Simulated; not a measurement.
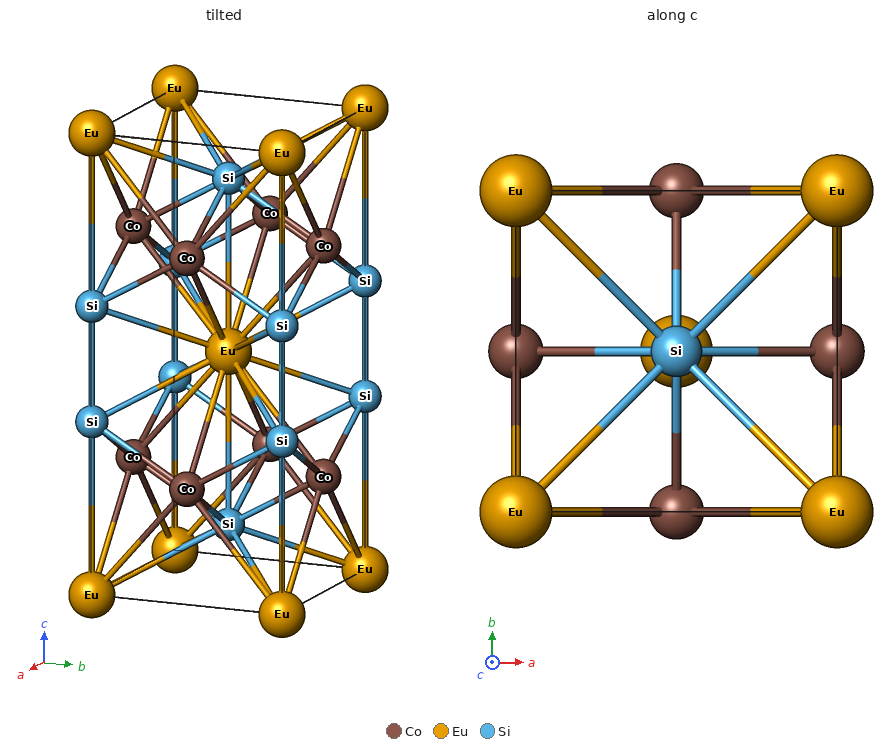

We look at a ball-and-stick model of the crystal slightly off an axis and along the c axis. The outline marks the conventional unit cell. Cell: a = 4.19 Å, b = 4.19 Å, c = 9.60 Å, α = 90.00°, β = 90.00°, γ = 90.00°.

Note that this is a generated cell, made by putting these elements into a known structure type (the compound may or may not exist in this form), and that it hasn't been relaxed. The program was used for an electronic-structure calculation on it.

### Describe the crystal.

Its composition is EuCo2Si2. Symmetry: I4/mmm (No. 139), body-centred tetragonal lattice. Prototype: ThCr₂Si₂ type. Content of the cell: 2 Eu, 4 Co, 4 Si (Z = 2). Each Eu is bonded to ten Si and eight Co (about 3.2 to 3.6 Å to Si, 3.2 Å to Co). Si is coordinated by five Eu, four Co and one Si (about 3.2 to 3.6 Å to Eu, 2.4 Å to Co, 2.4 Å to Si). The bonds build a three-dimensional framework.

Method: DFT, PAW plane waves, r2SCAN; a cutoff energy of 500 eV, k-points about 0.27 Å⁻¹ apart, Fermi-Dirac smearing of 0.1 eV, collinear spins.

### Which atoms carry magnetic moments in this run, and how do they order?

The state reached is ferrimagnetic. Sizes: Eu 6.6 μB and Co 1.3 to 1.4 μB; net moment 6.7 μB in the run's cell of 5 atoms.

### What is the electronic character?

No gap: in this calculation bands cross the Fermi level.

### List the Bader charges.

Eu +1.40 e; Co -0.28 e; Si -0.42 e.

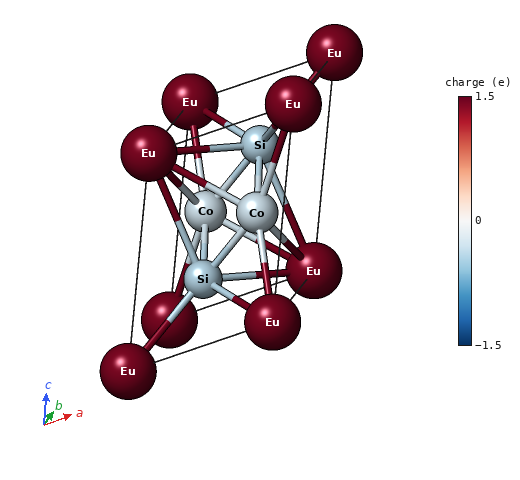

The atoms coloured by those charges. The run's cell of 5 atoms is drawn, so axes and origin can differ from the first picture.

### Has the structure come to rest?

No. The largest force is 1.23 eV/Å, on Si. The pressure is -8.6 GPa, so the cell would contract. The stress isn't hydrostatic: its largest component is 12.1 GPa in size.

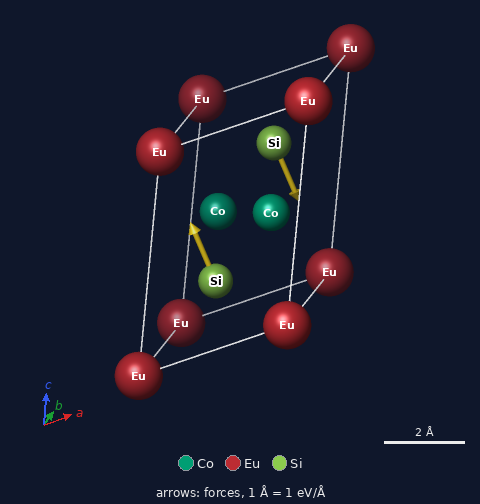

The forces as arrows. The run's cell of 5 atoms is drawn, so axes and origin can differ from the first picture.

Run time: the run behind this (5 atoms in its input) took 7.1 min (wall time) on one thread (processor not recorded). The program was a development build.
